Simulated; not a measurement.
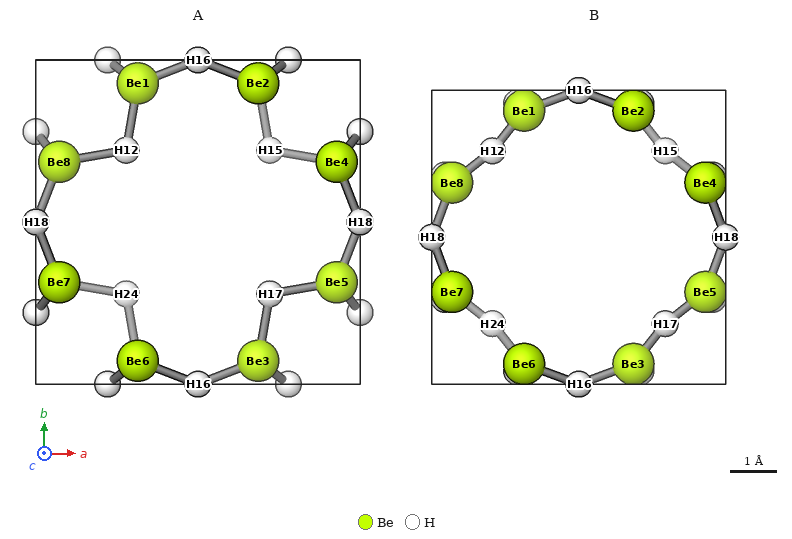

Two geometries of solid BeH$_{2}$ (a generated structure, set up in P4_2cm) (coarse preliminary run), drawn at one scale. One is the start of a relaxation, the other its converged end. A ball-and-stick model of the cell of the calculation, seen along the c axis.

All numbers below come from DFT PBE, scalar-relativistic, plane waves, PAW. Settings: plane-wave cutoff 420 eV; k-point mesh 4 × 4 × 4; occupations gaussian; smearing width 0.1 eV; no spin polarisation; cell and atoms relaxed; force threshold 0.04 eV/Å; at most 70 steps.

> Which one is relaxed?

Structure A is the relaxed one. The largest moves relative to the cell, 0.74 Å, are those of H atoms. By element the largest moves are H 0.74 Å, Be 0.05 Å. The drawn cell changes as follows: a = b 6.485 → 7.156 Å (+10.3 %), c 4.380 → 4.618 Å (+5.4 %); the volume changes by +28.4 %. Near-neighbour distances that change, for instance: Be–H 0.999 → 1.429 Å, Be–H 1.134 → 1.499 Å, Be–H 1.290 → 1.426 Å. Among the angles between lasting bonds that change: Be–H–Be 164.1° → 109.6°, Be–H–Be 153.3° → 124.5°, H–Be–H 136.6° → 107.8°. The space group (tolerance 0.01 Å) goes from P4_2cm (No. 101) to P4_2/mcm (No. 132). The energy falls by 1033 meV per atom in 6 accepted moves (7 points after the start). The largest force component goes from 11 to 0.024 eV/Å. Pressure: 47.17 GPa at the start and 0.29 GPa at the end. At 1 point the geometry stayed and the basis and grid were re-selected for the new cell (energy shift of 4.6 meV per atom at most each time). The run took 56 s on 1 thread of INTEL(R) XEON(R) PLATINUM 8581C CPU @ 2.10GHz (Emerald Rapids), with other jobs on the host, peak memory 0.52 GiB.
